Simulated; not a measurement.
# A series of single points on LaTe

System: LaTe (2 atoms in the cell).
Method: DFT PBE, scalar-relativistic, plane waves, PAW, no spin polarisation.

The 9 runs differ only in the geometry, by an even scaling of the cell at fixed fractional positions. The structure was built on a prototype by a generator; it need not be a known phase.

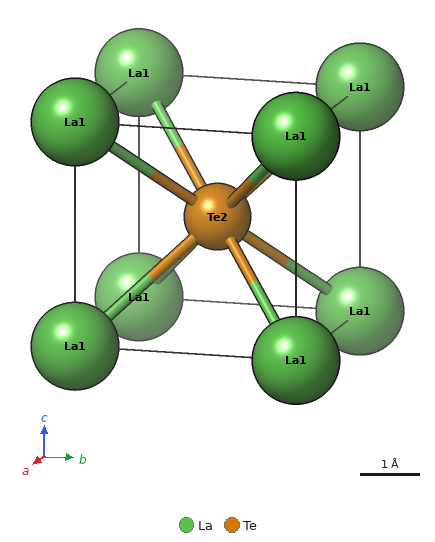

Figure 1. The structure of run 5 (ball-and-stick view of the cell of the calculation, seen slightly off an axis; atoms are numbered from 1 in the order of the input).

### Input of run 5
```yaml
crystal:
  lattice:
    - [3.9119600278, 0.0, 0.0]
    - [0.0, 3.9119600278, 0.0]
    - [0.0, 0.0, 3.9119600278]
  atoms:
    - { symbol: La, position: [0.0, 0.0, 0.0] }
    - { symbol: Te, position: [0.5, 0.5, 0.5] }
basis:
  ecutwfc: 420
  ecutrho_ratio: 4
kpoints:
  mp_grid: { grid: [10, 10, 10] }
hamiltonian:
  xc: pbe
scf:
  occupations: { method: gaussian, width: 0.05 }
output:
  forces: true
  stress: true
  eigenvalues: true
```

Command:
```bash
dft run input.yaml --threads 2 --pin off --max-ram 2662MiB --backend cpu --events-out ev --progress --plain --runs-dir out
```

Lattice vectors (Å) and fractional positions of run 5:
```
   3.911960    0.000000    0.000000
   0.000000    3.911960    0.000000
   0.000000    0.000000    3.911960
La  0.000000  0.000000  0.000000
Te  0.500000  0.500000  0.500000
```

Run 8 differs from it as follows:
```diff
-    - [3.9119600278, 0.0, 0.0]
-    - [0.0, 3.9119600278, 0.0]
-    - [0.0, 0.0, 3.9119600278]
+    - [4.0282242773, 0.0, 0.0]
+    - [0.0, 4.0282242773, 0.0]
+    - [0.0, 0.0, 4.0282242773]
```

### Results, with one run withheld

```tsv
run	volume per atom (Å³)	free energy per atom, from the lowest run given (meV)	pressure (GPa)
1	27.696	55.67	6.91
2	28.864	17.69	3.62
3	28.971	15.36	3.35
4	29.322	8.96	2.51
5	29.933	2.03	1.15
6	30.544	0.00	−0.07
7	31.155	2.37	−1.16
8	32.682	?	?
9	33.598	47.50	−4.52
```

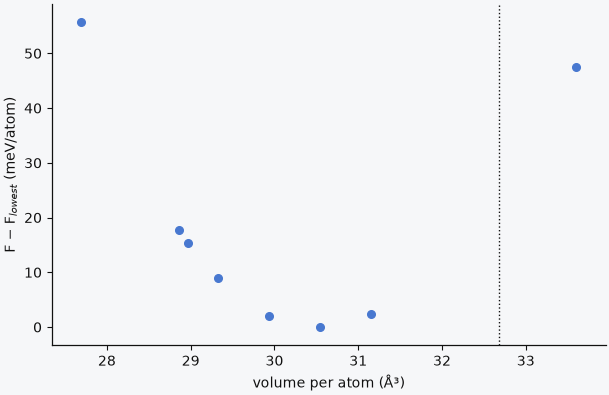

Figure 2. Free energy per atom of the runs given; the dotted line marks run 8.

What should run 8 give?

A cubic polynomial in V^(−2/3) (the Birch–Murnaghan form), fitted to the 8 runs given, misses them by under 0.01 meV per atom. With x = V^(−2/3) − 0.10373 Å⁻², it reads F = 2.0352 + 3112.2 x + 1.1896e+06 x² + 2.0471e+06 x³ (meV per atom). At run 8 it gives 24.69 meV per atom, and the run itself gives 24.70. The slope of the fit gives a pressure −dF/dV of −3.43 GPa there, and the run prints −3.43 GPa. The fit has its minimum at 30.510 Å³ per atom, where V d²F/dV² gives 57.9 GPa: the bulk modulus at this level, since symmetry fixes the shape and the positions.

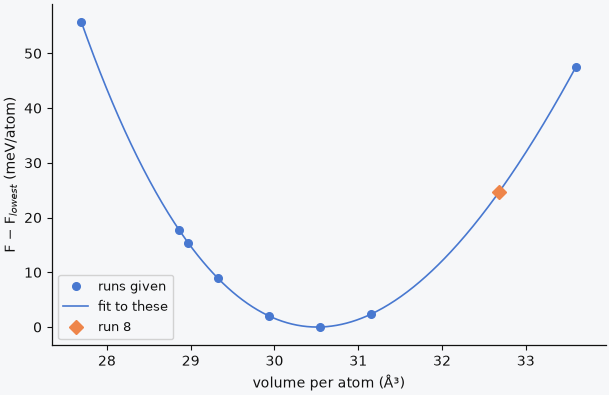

Figure 3. The fit and the withheld run.

### Output, shortened to warnings, some set-up lines, iterations and results (run 8)
```
Basis set: ecut = 420 eV, 1309 PW (Γ), exchange–correlation on 54×54×54 points (8 copies of the dense FFT grid, shifted against one another)
Symmetry: 48 space group operations
k-points: 56 of 1000
Initial density: superposition of atomic densities (neutral atoms: chi_scale 0, normalization atom), corrected by the library's trained network
[...]
SCF iter   1: F=—  HF=-13232.929112 eV  |F-HF|=—  |Δ(HF+E_count)|=         —  Δρ=3.26e-3  dr2=1.61e-2  ethr=1.77e-3  ⟨swp⟩=5.7  Hψ=4621  notcnv=0
SCF iter   2: F=—  HF=-13232.925945 eV  |F-HF|=—  |Δ(HF+E_count)|=   3.17e-3  Δρ=1.34e-3  dr2=1.23e-3  ethr=5.95e-5  ⟨swp⟩=3.1  Hψ=2395  notcnv=0  defer=13
SCF iter   3: F=—  HF=-13232.926452 eV  |F-HF|=—  |Δ(HF+E_count)|=   5.07e-4  Δρ=6.48e-4  dr2=2.19e-4  ethr=4.54e-6  ⟨swp⟩=2.3  Hψ=1414  notcnv=0  defer=13
SCF iter   4: F=—  HF=-13232.926651 eV  |F-HF|=—  |Δ(HF+E_count)|=   2.00e-4  Δρ=1.51e-4  dr2=1.55e-5  ethr=8.11e-7  ⟨swp⟩=2.0  Hψ=1225  notcnv=0  defer=13
SCF iter   5: F=—  HF=-13232.926750 eV  |F-HF|=—  |Δ(HF+E_count)|=   9.87e-5  Δρ=3.01e-5  dr2=4.81e-7  ethr=5.74e-8  ⟨swp⟩=2.3  Hψ=1404  notcnv=0  defer=13
SCF iter   6: F=-13232.926751 eV  HF=-13232.926751 eV  |F-HF|=1.30e-8  |Δ(HF+E_count)|=   4.21e-7  Δρ=4.79e-6  dr2=8.05e-9  ethr=3.70e-10  ⟨swp⟩=7.9  Hψ=5075  notcnv=0
SCF 1 converged in 6 iterations: F = -13232.926751 eV  dr2 = 8.05e-9
SCF converged after 6 iterations
Free energy (F): -13232.926751 eV
Harris-Foulkes:  -13232.926751 eV  (|F-HF|=1.30e-8)
Internal energy: -13232.923461 eV  (E = F + TS)
E sigma→0 (E₀):  -13232.925106 eV
Entropy (-TS):   -0.003290 eV (-1.645 meV/atom)
Fermi energy:    11.625051 eV
--- Per-component energies (eV) ---
  E_band       = -267.561474
  E_kinetic    = 371.721125
  E_local      = -1533.071174  (includes V_loc(G=0)·N_el)
  E_nonlocal   = -214.642828
  E_hartree    = 902.458294
  E_xc         = -263.557661
  E_vxc        = -251.727075  (∫ρ·V_xc dr)
  E_paw        = -10079.444447  (= ΣΔE_a)
  E_vpaw       = -444.757575  (= ΣTr[D̂ρ^β])
  E_aug_tail   = -0.000173  (compensation charges beyond the density's cutoff)
  E_ewald      = -2416.386597
  E_smearing   = -0.003290  (= −TS)
  E_closure    = -0.000000  (closes the sum)
  Σ components = -13232.926751   (vs F -13232.926751, Δ=0.00e0)
--- Forces (eV/Å), atoms counted from 1 ---
  atom   1  La    -0.00000000    -0.00000000     0.00000000
  atom   2  Te     0.00000000     0.00000000     0.00000000
  max |Σ_I F_I| component: 2.37e-29 eV/Å
--- Stress (GPa, compression-positive) ---
       -3.425659       0.000000       0.000000
        0.000000      -3.425659       0.000000
        0.000000       0.000000      -3.425659
  P = ⅓ Tr σ = -3.4257 GPa (-34.257 kbar)
```

Timing: 9 timed runs behind this (PBE single point; inputs of 2 atoms) took 1.5 to 1.8 s of wall time each (median 1.7 s), on 2 threads of Arm Neoverse V2. The hosts were shared with other jobs. The program was a development build.
